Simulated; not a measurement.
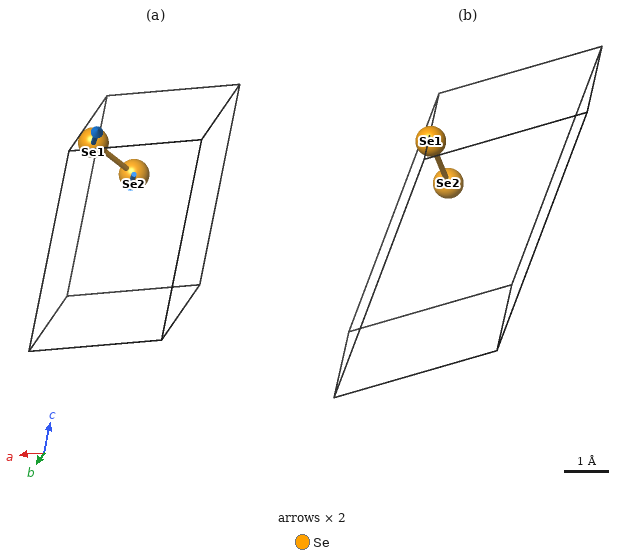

The structure of solid Se (built on the random type) (coarse preliminary run) before (left) and after (right) a relaxation, at one scale. The blue arrows give the displacements (the part carried along by the change of the cell is left out), magnified 2 times.

Style: ball-and-stick. Shown: the cell of the calculation, reduced to other axes, from a free direction. Lengths and directions refer to the drawn axes.

Case: random cell without symmetry.

Method: DFT PBE, scalar-relativistic, plane waves, PAW.

The input:
```yaml
crystal:
  lattice:
    - [4.4410122615, 0.0, 0.0]
    - [-1.1681969199, 4.5304421872, 0.0]
    - [1.7666000146, 1.5194198671, 3.2482057366]
  atoms:
    - { symbol: Se, position: [0.6308642478, 0.1350169987, 0.9562449922] }
    - { symbol: Se, position: [0.1118786042, 0.4404944205, 0.6957928575] }
basis:
  ecutwfc: 420
kpoints:
  mp_grid: { grid: [6, 4, 6] }
hamiltonian:
  xc: pbe
scf:
  occupations: { method: gaussian, width: 0.1 }
  lower_state_search: "off"
output:
  forces: true
  stress: true
  eigenvalues: true
relax:
  adjacent_minimum: "off"
  f_tol: 0.04
  max_steps: 70
  cell: { stress_tol: 0.4 }
```

Q: Describe what moved and what it gained.

A: The energy falls by 1293 meV per atom in 23 accepted moves (28 points after the start). The largest force component goes from 11 to 0.02 eV/Å. The pressure goes from 22.33 to 0.13 GPa. The line search rejected the trial steps at points 15, 17, 24 of the run, counted from 0. The SCF was repeated twice at an unchanged geometry on a basis and grid sized afresh for the cell, which shifted the energy by 5.9 meV per atom at most. The largest moves relative to the cell, 0.58 Å, are those of Se1 and Se2. Se1 goes roughly along [0 2 1]. The volume changes by −8.6 %, with a 3.998 → 4.799 Å (+20.0 %), b 4.441 → 3.668 Å (−17.4 %), c 4.679 → 5.854 Å (+25.1 %), α 104.5° → 108.6°, β 104.9° → 122.9°, γ 116.2° → 111.9°. Among the contacts that change: Se1–Se2 5.593 → 3.020 Å, Se1–Se2 (another image) 3.382 → 2.729 Å, Se1–Se2 (another image) 1.853 → 2.396 Å, Se1–Se2 (another image) 3.146 → 2.699 Å. New near contacts form: Se1–Se2 (3.38 → 2.73 Å). The space group stays P-1 (No. 2).

Run time: the PBE cell relaxation behind this (2 atoms in its input) took 2.3 min of wall time on one thread (processor not recorded). The program was a development build.
